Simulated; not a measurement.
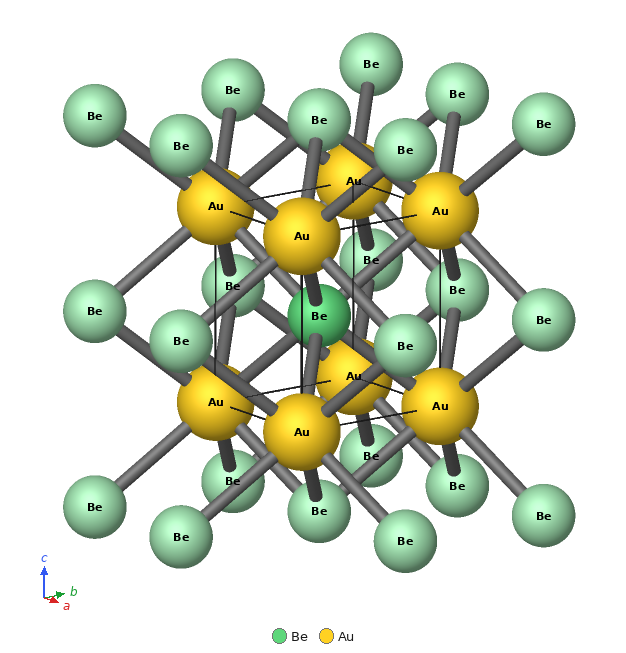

The image is a ball-and-stick drawing of a crystal, viewed slightly off an axis. The conventional unit cell is outlined; an atom on or near a face, edge or corner is repeated at each equivalent position. Bonded neighbours in the next cells are drawn too, in fainter colours. Cell: a = 3.35 Å, b = 3.35 Å, c = 2.92 Å, α = 90.00°, β = 90.00°, γ = 120.00°.

Provenance: a structure type filled with these elements by a generator (whether the compound takes this form wasn't checked). Earlier steps of the study may have refined or changed the cell and positions. An electronic-structure calculation with the program was run on it.

**Explain the picture.**

Its composition is BeAu. The atoms follow space group P-6m2 (No. 187); the Bravais lattice is primitive hexagonal. In terms of structure types, this is tungsten carbide (WC) type. There are 2 atoms in the cell: 1 Be, 1 Au. Each Be atom has six Au in a distorted trigonal prismatic arrangement at about 2.4 Å around it. Au bonds to six Be in a distorted trigonal prismatic arrangement at about 2.4 Å. Not all metal-metal contacts are counted. The bonds build a three-dimensional framework.

Setup: DFT r2SCAN, scalar-relativistic, plane waves, PAW; a 500 eV plane-wave basis, an 18×18×18 sampling of the Brillouin zone, Gaussian smearing of 0.1 eV, no spin polarisation.

**Classify it as metallic or gapped, with the value.**

A metal: bands cross the Fermi level.

**List the Bader charges.**

Be +1.56 e; Au -1.56 e.

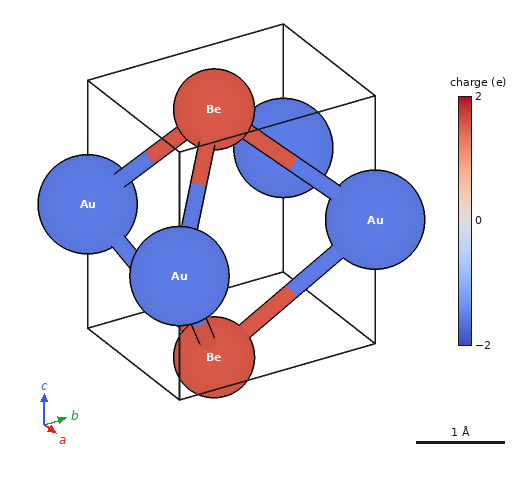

The atoms coloured by those charges. The run's cell of 2 atoms is drawn, so axes and origin can differ from the first picture.

**Has the structure come to rest?**

No. All forces vanish to within 0.01 eV/Å. The pressure is -1.9 GPa, so the cell would contract. The stress isn't hydrostatic: its largest component is 2.9 GPa in size.

Time and hardware: the r2SCAN single point behind this (2 atoms in its input) took 77 s (wall time) on one thread of Arm Neoverse V2, with a peak memory of 0.56 GiB. Command: `dft run input.yaml --threads 1 --pin off --max-ram 2560MiB --backend cpu --events-out ev --progress --plain --runs-dir out`. The host was shared, and the program was a development build.
